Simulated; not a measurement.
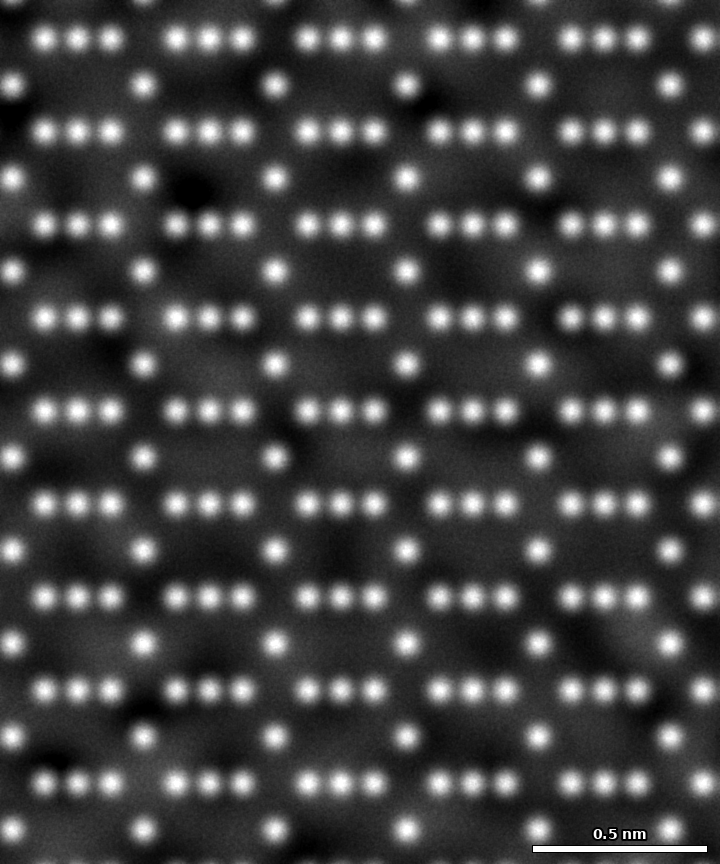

Dark-field STEM-like image of Se (Pm-3n, No. 223) along [110]. The image is simulated as a sum over atoms of Z^1.6, blurred by a 0.54 Å probe (no channelling). The display is stretched by a gamma of 0.8; percentages refer to the linear signal. Shot noise and the speckle of an amorphous layer were added. Model: a calculation's starting geometry; the starting structure was generated, so it need not be a known form of this composition.

Question: What can be read from this image?

Answer: The columns repeat on a rectangular net of 2.70 × 3.81 Å (plane group p2mm). All columns are alike (Se). The shortest distance between visible columns is 0.95 Å in projection. Along the beam the structure repeats every 7.63 Å (by the cell; the image doesn't show it).

Cost: the calculation behind this (8 atoms in its input) needed 4.2 s of wall time on 4 threads of Arm Neoverse V1, with a peak memory of 0.62 GiB. The host was shared, so the time is rough. The program was a development build.
